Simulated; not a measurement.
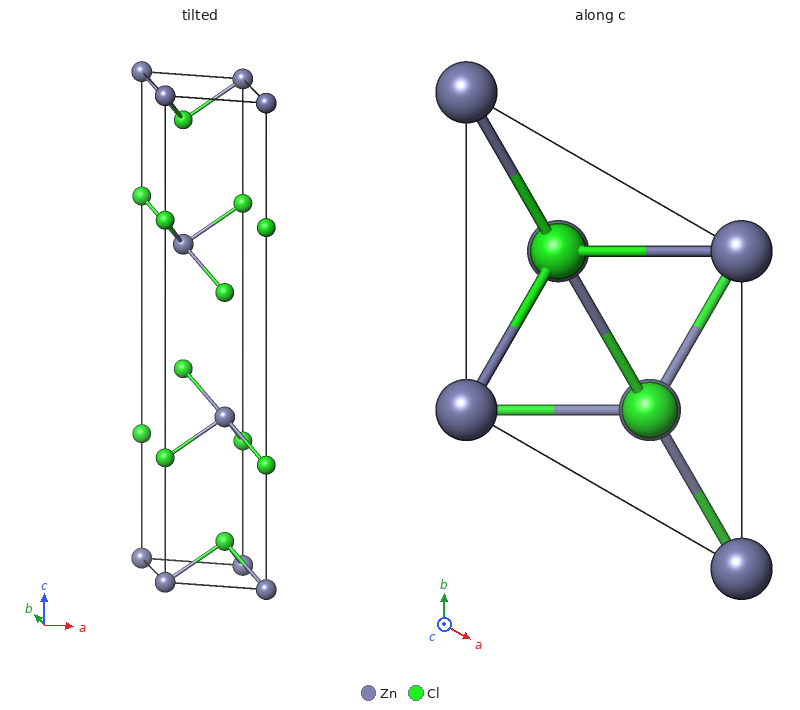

This ball-and-stick model is shown slightly off an axis and along the c axis. Lines trace the edges of the conventional unit cell.

ZnCl₂, cadmium chloride (CdCl₂) type, space group R-3m (No. 166), a = 3.622 Å, b = 3.622 Å, c = 17.128 Å, α = 90.00°, β = 90.00°, γ = 120.00°. The initial geometry was a structure type filled with these elements by a generator (whether the compound takes this form wasn't checked). The cell was then strained or its atoms displaced on purpose. A calculation with the program used it as input.

This one geometry was computed with an electronic-structure code (DFT, plane waves, PAW) at three levels of theory: HSE06, PBE and r2SCAN.

**Which level gives the highest pressure at this volume, and what does that say about its equilibrium volume?**

Highest: PBE (1.2 GPa), which points to the largest equilibrium volume. Lowest, with the smallest volume: r2SCAN (-0.8 GPa). Levels within 0.5 GPa of each other can't be told apart.

**How does the band gap change with the level of theory?**

PBE: a gap of 4.02 eV, indirect; r2SCAN: a gap of 4.73 eV, indirect; HSE06: a gap of 5.55 eV, indirect.

**Collect the results in a table.**

| level | cutoff (eV) | k-mesh of the run's cell | gap (eV) | pressure (GPa) |
| --- | --- | --- | --- | --- |
| HSE06 | 420 | 6×6×6 | 5.55 | 0.0 |
| PBE | 420 | 8×8×8 | 4.02 | 1.2 |
| r2SCAN | 500 | 8×8×8 | 4.73 | -0.8 |

Gaps are taken on the k-mesh, the band path or extra points of each run.

Wall-clock times with 3 atoms in the input: PBE single point, 2.6 s; r2SCAN single point, 6.7 s; HSE06 single point, 2.9 min. They ran on 4 threads of Arm Neoverse N1. Launch command: `dft run input.yaml --threads 4 --pin off --max-ram 3686MiB --backend cpu --events-out ev --progress --plain --runs-dir out`. The times give a sense of scale, and aren't a controlled comparison. The hosts were shared, and the program was a development build.
